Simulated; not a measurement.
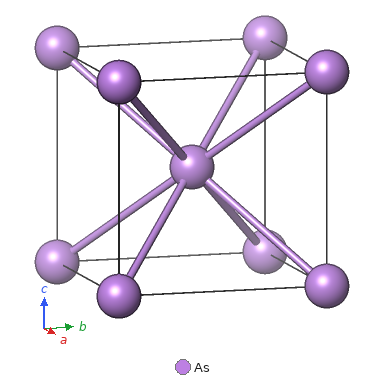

System: As, space group Im-3m (No. 229). The picture shows the conventional cell.

Starting cell:
```cif
data_structure
_symmetry_space_group_name_H-M 'P 1'
_symmetry_Int_Tables_number 1
_cell_length_a 2.9276
_cell_length_b 2.9276
_cell_length_c 2.9276
_cell_angle_alpha 109.471
_cell_angle_beta 109.471
_cell_angle_gamma 109.471
_cell_volume 19.31
loop_
_atom_site_label
_atom_site_type_symbol
_atom_site_fract_x
_atom_site_fract_y
_atom_site_fract_z
_atom_site_occupancy
As1 As 0.00000 0.00000 0.00000 1
```

Method: plane-wave DFT, scalar-relativistic PAW made under PBE with cores redone for the functional, no dispersion; the given relaxed cell is scaled uniformly, energy at zero smearing counts from the unscaled cell, pressure at the given Fermi-Dirac smearing is positive in compression. Level: revPBE, no spin polarisation.

- wave cutoff: 420 eV
- smearing width: 0.1 eV
- k mesh: 15×15×15

V(given) is 19.31 Å³/atom.

Describe the result: the energy change per atom and pressure against V/V(given). The V/V(given) takes the values 0.88, 0.92, 0.96, 1.00, 1.04, 1.08, 1.12.

A third-order Birch–Murnaghan fit gives V0 = 19.27 Å³/atom, B0 = 75.7 GPa and B′ = 4.7. The energy change per atom is 80.56 meV at V/V(given) 0.88 and 54.68 meV at 1.12; the lowest computed point is at V/V(given) 1.00 (0.00 meV), in a single well. The pressure falls from 13.01 GPa at V/V(given) 0.88 to −6.76 GPa at 1.12, and changes sign near 1.00.

| V/V(given) | energy change per atom (meV) | pressure (GPa) |
| --- | --- | --- |
| 0.88 | 80.56 | 13.01 |
| 0.92 | 32.04 | 7.61 |
| 0.96 | 6.96 | 3.34 |
| 1.00 | 0.00 | −0.04 |
| 1.04 | 7.29 | −2.75 |
| 1.08 | 26.17 | −4.96 |
| 1.12 | 54.68 | −6.76 |

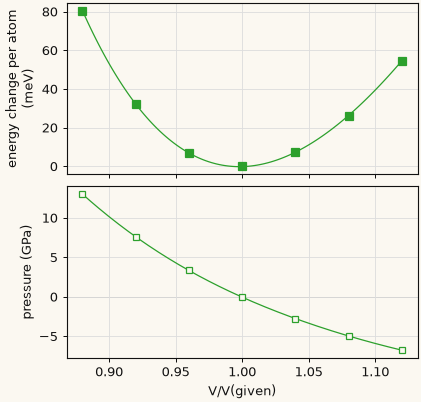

Time and hardware: 7 timed runs behind this (revPBE equation of state) took 0.81 to 1 s of wall time each (median 0.93 s), on 2 threads (processor not recorded). The program was a development build.
